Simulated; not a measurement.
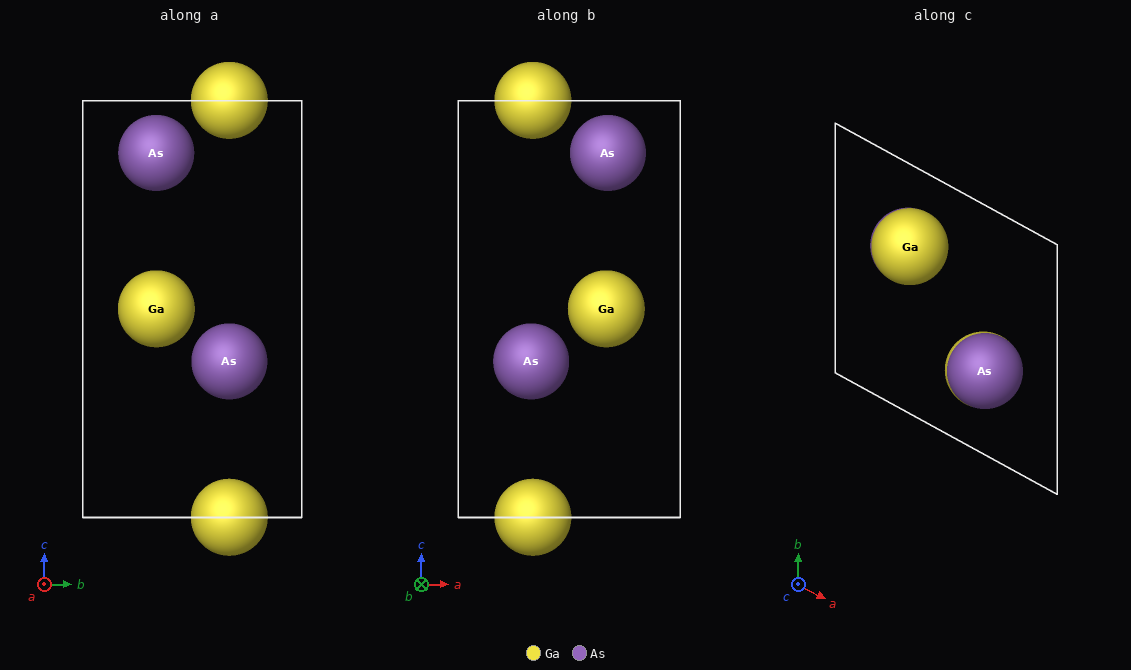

The structure above is drawn in spheres-only style and viewed along the a axis, along the b axis and along the c axis. One unit cell is framed, with atoms on its boundary repeated.

Lattice parameters: a = 3.9948 Å, b = 3.9426 Å, c = 6.5846 Å, α = 90.000°, β = 90.000°, γ = 118.705°.

From the views, write a CIF in P1 with every atom of the cell, with free fractional coordinates to two decimals.

```cif
data_structure
_symmetry_space_group_name_H-M 'P 1'
_symmetry_Int_Tables_number 1
_cell_length_a 3.9948
_cell_length_b 3.9426
_cell_length_c 6.5846
_cell_angle_alpha 90.000
_cell_angle_beta 90.000
_cell_angle_gamma 118.705
_cell_volume 90.96
loop_
_atom_site_label
_atom_site_type_symbol
_atom_site_fract_x
_atom_site_fract_y
_atom_site_fract_z
_atom_site_occupancy
Ga1 Ga 0.34 0.67 0.00 1
Ga2 Ga 0.67 0.34 0.50 1
As1 As 0.33 0.67 0.37 1
As2 As 0.67 0.34 0.87 1
```

The cell started as a structure type filled with these elements by a generator (whether the compound takes this form wasn't checked). The cell was then strained or its atoms displaced on purpose. It was run through an electronic-structure code as a DFT input.

Cost: the HSE06 single point behind this (4 atoms in its input) needed 2.4 min of wall time on 4 threads of Arm Neoverse V2, with a peak memory of 4 GiB. The command was `dft run input.yaml --threads 4 --pin off --max-ram 4608MiB --backend cpu --events-out ev --progress --plain --runs-dir out`. The host was shared, and the program was a development build.
